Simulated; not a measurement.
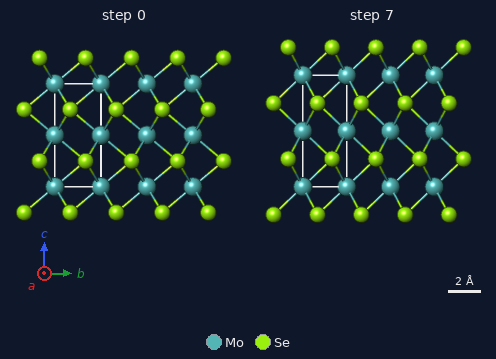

The structure of a crystal of MoSe (built on the nickel arsenide type) before (left) and after (right) a relaxation, at one scale.

A ball-and-stick model of the cell of the calculation, repeated 1 × 3 × 1 with one cell outlined, seen along the a axis.

Computed with an electronic-structure code, DFT PBEsol, scalar-relativistic, plane waves, PAW. (plane-wave cutoff 420 eV; k-point mesh 12 × 12 × 6; occupations gaussian; smearing width 0.1 eV; no spin polarisation; cell and atoms relaxed; force threshold 0.01 eV/Å; at most 80 steps)

> Describe what moved and what it gained.

The energy falls by 78.1 meV per cell of the calculation in 5 accepted moves (7 points after the start). All forces vanish by symmetry, so only the cell relaxes. Pressure: 0.29 GPa at the start and 0.01 GPa at the end. The line search rejected the trial step at point 3 of the run, counted from 0. The SCF was repeated once at an unchanged geometry on a basis and grid sized afresh for the cell, which shifted the energy by 0.1 meV per cell of the calculation at most. No atom moves by more than 0.005 Å relative to the cell. The volume changes by −1.9 %, with a = b 3.390 → 3.228 Å (−4.8 %), c 6.574 → 7.114 Å (+8.2 %). Among the contacts that change: Mo–Se 2.556 → 2.576 Å. Among the angles between lasting bonds that change: Mo–Se–Mo 80.0° → 87.3°, Se–Mo–Se 83.1° → 77.6°, Se–Mo–Se 96.9° → 102.4°. The space group stays P6_3/mmc (No. 194). The run took 2.8 min on 1 thread of AMD EPYC (Zen 3) (shared host), peak memory 0.46 GiB.
